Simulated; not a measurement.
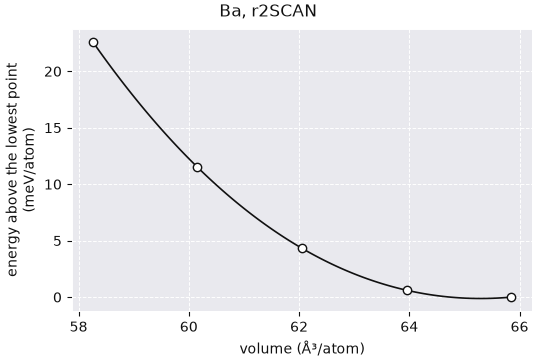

The plot gives the computed energy above the lowest point against volume for Ba, space group Im-3m (No. 229) (one of a set of cubic test structures, which need not be the stable phase).

Calculation (development build): equation of state of a cubic crystal from periodic Kohn-Sham density functional theory without spin, third-order Birch-Murnaghan fit to the free energies; pressure corrected for the finite basis. Level: r2SCAN.

| setting | value |
| --- | --- |
| structure type | bcc |
| atoms in cell | 1 |
| space group number | 229 |
| lattice centring | body-centred primitive |
| k mesh | 10×10×10 |
| occupation method | Fermi–Dirac |
| occupation width | 0.1 eV |
| wave cutoff | 220 eV |
| datasets | all-electron datasets |
| density tolerance | 1e−09 eV |
| bands | 9 |
| density cutoff ratio | 7 |
| nucleus | point |
| search for lower states | default |

From this curve and the settings, what does the calculation give for the pressure at the same points?

The pressure falls from 1.115 GPa at volume 58.25 Å³/atom to −0.070 GPa at 65.85 Å³/atom.

```csv
volume (Å³/atom),pressure (GPa)
58.25,1.115
60.15,0.770
62.05,0.450
63.95,0.180
65.85,-0.070
```
